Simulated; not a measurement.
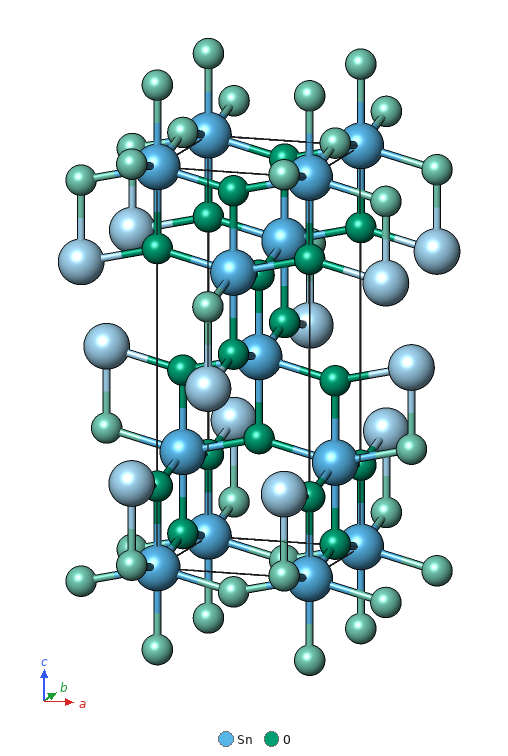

The image is a ball-and-stick drawing of a crystal, viewed slightly off an axis. Thin lines show the conventional unit cell, with boundary atoms drawn in all their periodic places. Neighbours across the faces are drawn wherever a bond reaches them, in fainter colours.

SnO2, anatase, space group I4_1/amd (No. 141), a = 3.999 Å, b = 3.999 Å, c = 10.203 Å, α = 90.00°, β = 90.00°, γ = 90.00°. The structure was taken from a structure type filled with these elements by a generator (whether the compound takes this form wasn't checked). Earlier steps of the study may have refined or changed the cell and positions. A calculation with the program used it as input.

This one geometry was computed with an electronic-structure code (DFT, plane waves, PAW) at six levels of theory: r2SCAN0, LDA, PBE0, PBE, dielectric-dependent PBE0 (fraction 1/eps_inf of PBE) and PBE with spin-orbit coupling. It was relaxed beforehand with r2SCAN.

Which level gives the highest pressure at this volume, and what does that say about its equilibrium volume?

Highest: PBE (6.8 GPa) and PBE with spin-orbit coupling (6.7 GPa), which points to the largest equilibrium volume. Lowest, with the smallest volume: r2SCAN0 (-5.2 GPa). Levels within 0.5 GPa of each other can't be told apart.

How does the band gap change with the level of theory?

LDA: a gap of 1.54 eV, indirect; PBE: a gap of 1.71 eV, indirect; PBE with spin-orbit coupling: a gap of 1.71 eV, indirect; dielectric-dependent PBE0 (fraction 1/eps_inf of PBE): a gap of 4.03 eV, indirect; PBE0: a gap of 4.11 eV, indirect; r2SCAN0: a gap of 4.54 eV, indirect.

Collect the results in a table.

| level | cutoff (eV) | k-mesh of the run's cell | gap (eV) | pressure (GPa) |
| --- | --- | --- | --- | --- |
| r2SCAN0 | 500 | 6×6×6 | 4.54 | -5.2 |
| LDA | 420 | 10×10×10 | 1.54 | -3.1 |
| PBE0 | 420 | 6×6×6 | 4.11 | -1.4 |
| PBE | 420 | 10×10×10 | 1.71 | 6.8 |
| dielectric-dependent PBE0 (fraction 1/eps_inf of PBE) | 420 | 6×6×6 | 4.03 | -1.1 |
| PBE with spin-orbit coupling | 420 | 10×10×10 | 1.71 | 6.7 |

Gaps are taken on the k-mesh, the band path or extra points of each run.

Run times: 6 timed runs behind this (inputs of 6 atoms) took 5.1 s to 3 min of wall time each (median 63 s), on 2 threads of AMD EPYC 7R13 (Zen 3), plus one NVIDIA H100 GPU for 4 of the runs. Of these: LDA single point, 5.1 s on 2 threads; PBE band structure, 7.2 s on 2 threads; PBE0 single point, 1.9 min on one NVIDIA H100 GPU, with 2 threads; r2SCAN0 single point, 3 min on one NVIDIA H100 GPU, with 2 threads. This isn't a like-for-like benchmark. The hosts were shared, and the program was a development build.
